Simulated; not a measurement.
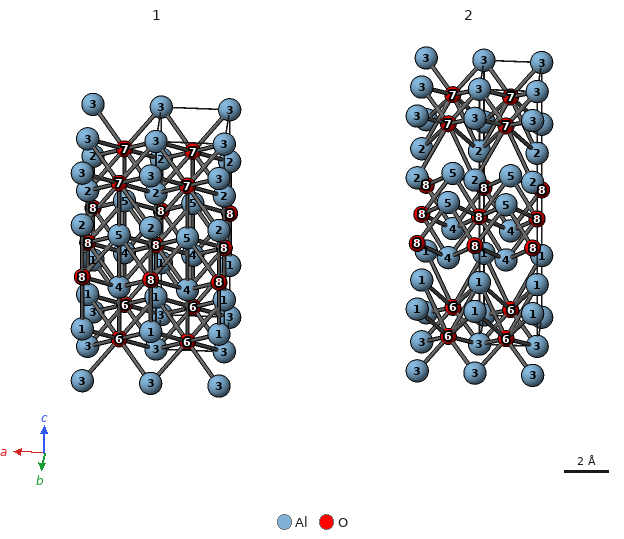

Two geometries of a crystal of Al$_{5}$O$_{3}$ (a generated structure, set up in P4/mmm) (coarse preliminary run), drawn at one scale. One is the start of a relaxation, the other its converged end. Style: ball-and-stick. Shown: the cell of the calculation, repeated 2 × 2 × 1 with one cell outlined, from a free direction.

Level of theory: DFT PBE, scalar-relativistic, plane waves, PAW. Settings: plane-wave cutoff 420 eV; k-point mesh 6 × 6 × 2; occupations gaussian; smearing width 0.1 eV; no spin polarisation; cell and atoms relaxed; force threshold 0.04 eV/Å; at most 70 steps.

Q: Which one is relaxed?

A: Structure 2 is the relaxed one. The largest moves relative to the cell, 0.57 Å, are those of O6 and O7. O7 goes along +c. Largest moves by element: O 0.57 Å, Al 0.23 Å. The volume changes by −12.5 %, with a = b 3.150 → 2.660 Å (−15.6 %), c 11.040 → 13.553 Å (+22.8 %). Among the contacts that change: Al4–O6 2.760 → 4.190 Å, Al1–O8 2.760 → 3.494 Å, Al3–O6 2.620 → 2.189 Å, Al1–O6 2.620 → 2.866 Å. The space group stays P4/mmm (No. 123). The energy falls by 388 meV per atom in 12 accepted moves (16 points after the start). Largest force component: 1.2 eV/Å at the start, 0.0022 eV/Å at the end. The pressure goes from −9.94 to 0.15 GPa. The line search rejected the trial steps at points 7, 9 of the run, counted from 0. The SCF was repeated twice at an unchanged geometry on a basis and grid sized afresh for the cell, which shifted the energy by 19.6 meV per atom at most.

The PBE cell relaxation behind this (8 atoms in its input) took 44 s on one thread of Arm Neoverse V2, with a peak memory of 0.36 GiB. Command: `dft run input.yaml --threads 1 --pin off --max-ram 2048MiB --backend cpu --events-out ev --progress --plain --runs-dir out`. The host was shared, so the time is rough. The program was a development build.
